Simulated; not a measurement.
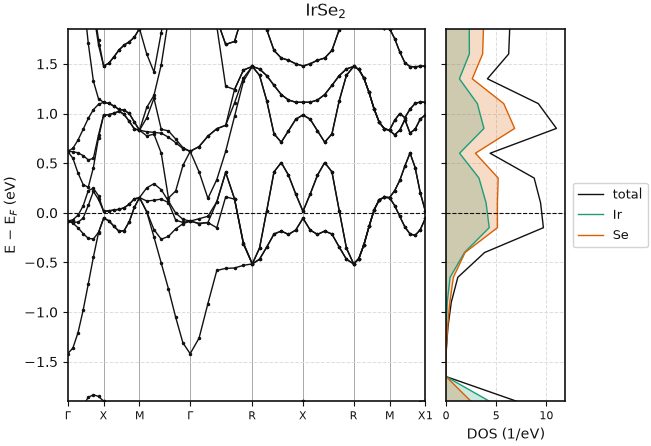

Figure made from data computed with an electronic-structure code.

Band structure and density of states. Energies are counted from the Fermi level. The path runs straight from each named point to the next. The partial curves are projected on Löwdin-orthogonalised atomic shells.

> Which Bravais lattice do the labels of the path belong to?

A simple cubic lattice: the path Γ–X–M–Γ–R–X–R–M–X1 runs through the special points of its Brillouin zone.

Input of the run:

```
crystal:
  lattice:
    - [6.02496199, 0.0, 0.0]
    - [0.0, 6.02496199, 0.0]
    - [0.0, 0.0, 6.02496199]
  atoms:
    - { symbol: Ir, position: [0.0, 0.0, 0.0] }
    - { symbol: Ir, position: [0.5, 0.0, 0.5] }
    - { symbol: Ir, position: [0.5, 0.5, 0.0] }
    - { symbol: Ir, position: [0.0, 0.5, 0.5] }
    - { symbol: Se, position: [0.625, 0.625, 0.625] }
    - { symbol: Se, position: [0.875, 0.375, 0.125] }
    - { symbol: Se, position: [0.125, 0.875, 0.375] }
    - { symbol: Se, position: [0.375, 0.125, 0.875] }
    - { symbol: Se, position: [0.375, 0.375, 0.375] }
    - { symbol: Se, position: [0.125, 0.625, 0.875] }
    - { symbol: Se, position: [0.875, 0.125, 0.625] }
    - { symbol: Se, position: [0.625, 0.875, 0.125] }
  symmetry: { tolerance: 0.0003 }
kpoints:
  mp_grid: { grid: [6, 6, 6], shift: [0, 0, 0] }
  band_path:
    path:
      - [0.0, 0.0, 0.0]
      - [0.0, 0.5, 0.0]
      - [0.5, 0.5, 0.0]
      - [0.0, 0.0, 0.0]
      - [0.5, 0.5, 0.5]
      - [0.0, 0.5, 0.0]
      - [0.5, 0.5, 0.5]
      - [0.5, 0.5, 0.0]
      - [0.5, 0.0, 0.0]
    npoints: 7
magnetization:
  spin_polarized: false
scf:
  occupations: { method: fermi_dirac, width: 0.0614 }
  lower_state_search: "off"
  max_iter: 200
hamiltonian:
  pseudopotentials: { kind: paw }
  xc: lda
basis:
  ecutwfc: 420
  fft_grid_basis: typed
output:
  forces: true
  stress: true
  eigenvalues: true
  bader: true
  populations: true
  elf: true
  write_potential: true
  volumetric_format: npy
  dos:
    e_range: [-12, 8]
    de: 0.05
    projected: { site_lists: { Ir: [Ir], Se: [Se] } }
checkpoint:
  read: saved_state
```

> Metal, semiconductor or insulator?

A metal: 4 bands cross the Fermi level along this path.

> On which lines of the path do bands cross the Fermi level?

Bands cross the Fermi level on every line of the path.

> What carries the states at the Fermi level?

By projected weight, the states within 0.3 eV of the Fermi level are Se (55 %) and Ir (45 %).

> What is the density of states at the Fermi level?

The density of states at the Fermi level is about 9.6 per eV and cell (mean within 0.25 eV), or 0.8 per atom.

The structure was built from a prototype or by substitution, so it need not be a known phase. The atoms aren't at rest in this cell (largest force 0.4 eV/Å), so the relaxed material can differ. Spin-orbit coupling is left out, which matters for Ir.

Run time: the run behind this (12 atoms in its input) took 3.4 min on one thread (processor not recorded). The program was a development build.
